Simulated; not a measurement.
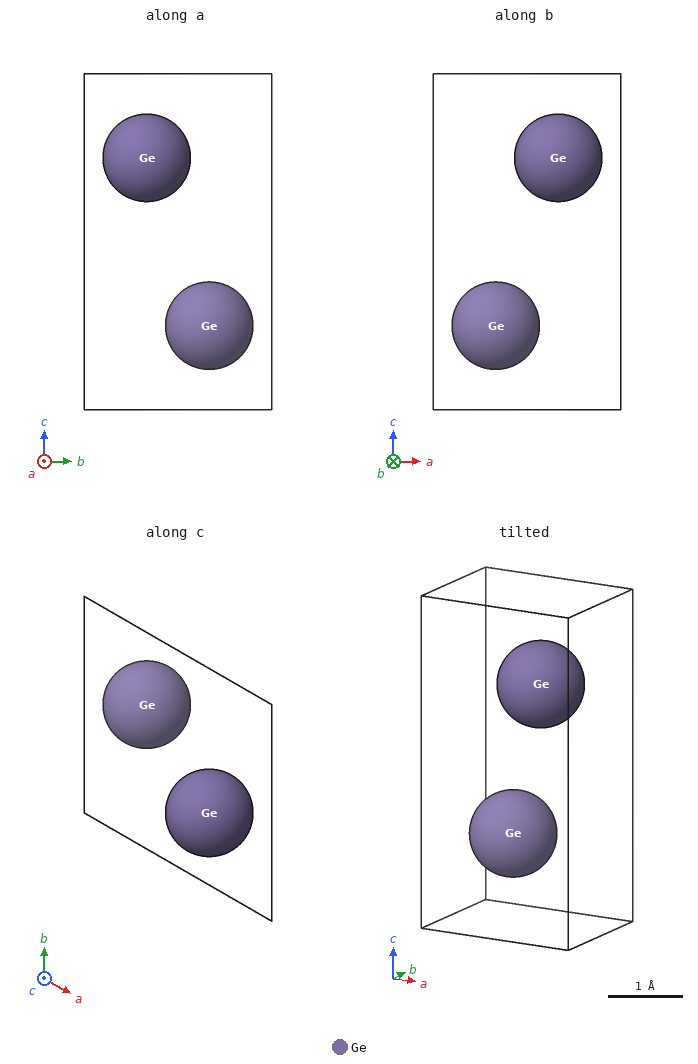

An orthographic spheres-only view of the structure, along the a axis, along the b axis, along the c axis and slightly off an axis. The conventional unit cell is outlined; an atom on or near a face, edge or corner is repeated at each equivalent position.

Lattice parameters: a = 2.938 Å, b = 2.938 Å, c = 4.555 Å, α = 90.00°, β = 90.00°, γ = 120.00°. Put a along x and b in the xy plane.

### Set out the cell and atoms as a POSCAR file.

```
Ge
1.0
     2.938    0.000    0.000
    -1.469    2.545    0.000
     0.000    0.000    4.555
Ge
2
Direct
  0.3333 0.6667 0.2500
  0.6667 0.3333 0.7500
```

The model was built from a structure type filled with this element by a generator (whether the element takes this form wasn't checked). Earlier steps of the study may have refined or changed the cell and positions. The program was used for an electronic-structure calculation on it.

At this level of theory the cell isn't at rest (compressed, at 11 GPa), so its distances can differ from those at equilibrium, the more so the softer the solid.

The PBE equation of state behind this (2 atoms in its input) needed 11 s (wall time) on one thread (processor not recorded). The program was a development build.
